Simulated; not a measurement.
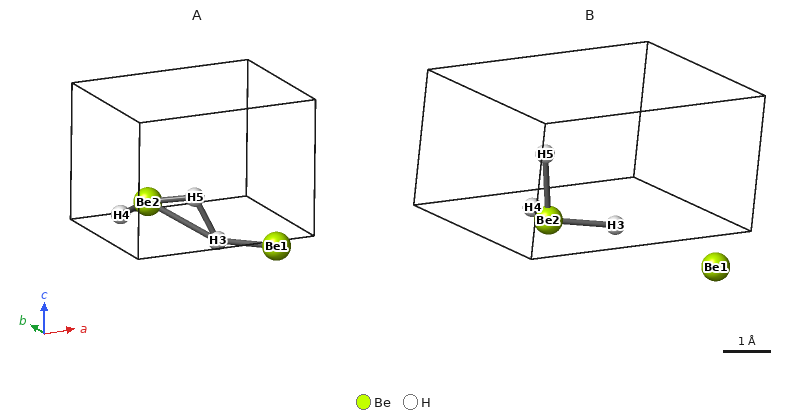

Two geometries of solid Be$_{2}$H$_{3}$ (built on the random type) (coarse preliminary run), drawn at one scale. One is the start of a relaxation, the other its converged end. The picture is a ball-and-stick view of the cell of the calculation, seen slightly off an axis.

All numbers below come from an electronic-structure code, DFT PBE, scalar-relativistic, plane waves, PAW. Set-up: plane-wave cutoff 420 eV; k-point mesh 6 × 6 × 6; occupations gaussian; smearing width 0.1 eV; no spin polarisation; cell and atoms relaxed; force threshold 0.04 eV/Å; at most 70 steps.

Which geometry has the lower energy?

Answer. Structure B is the relaxed one. Case: random cell without symmetry. The largest move relative to the cell is that of H5, 1.44 Å roughly along [−2 0 3]. By element the largest moves are H 1.44 Å, Be 0.78 Å. The volume changes by +16.3 %, with a 3.858 → 4.929 Å (+27.8 %), b 4.031 → 4.856 Å (+20.5 %), c 3.057 → 2.993 Å (−2.1 %), α 91.7° → 87.4°, β 80.7° → 75.1°, γ 114.6° → 131.4°. Near-neighbour distances that change, for instance: Be1–H3 1.635 → 3.500 Å, Be2–H5 3.044 → 1.551 Å, Be1–H5 2.736 → 1.378 Å, Be1–H3 (another image) 2.754 → 1.450 Å. New near contacts form: Be1–H3 (2.75 → 1.45 Å), Be1–H4 (2.23 → 1.45 Å), Be1–H5 (2.74 → 1.38 Å), Be2–H5 (3.04 → 1.55 Å). Among the angles between lasting bonds that change: H4–Be2–H5 136.8° → 100.3°. The space group stays P1 (No. 1). After 25 accepted moves (28 points after the start) the energy has fallen by 854 meV per atom. The largest force component goes from 6.9 to 0.02 eV/Å. Pressure: 4.53 GPa at the start and 0.09 GPa at the end. The line search rejected the trial step at point 16 of the run, counted from 0. At 2 points the geometry stayed and the basis and grid were re-selected for the new cell (energy shift of 5.0 meV per atom at most each time).

The PBE cell relaxation behind this (5 atoms in its input) took 73 s of wall time on one thread of Intel Xeon 6975P-C (Granite Rapids), with a peak memory of 0.43 GiB. Launch command: `dft run input.yaml --threads 1 --pin off --max-ram 2560MiB --backend cpu --events-out ev --progress --plain --runs-dir out`. The host was shared with other jobs. The program was a development build.
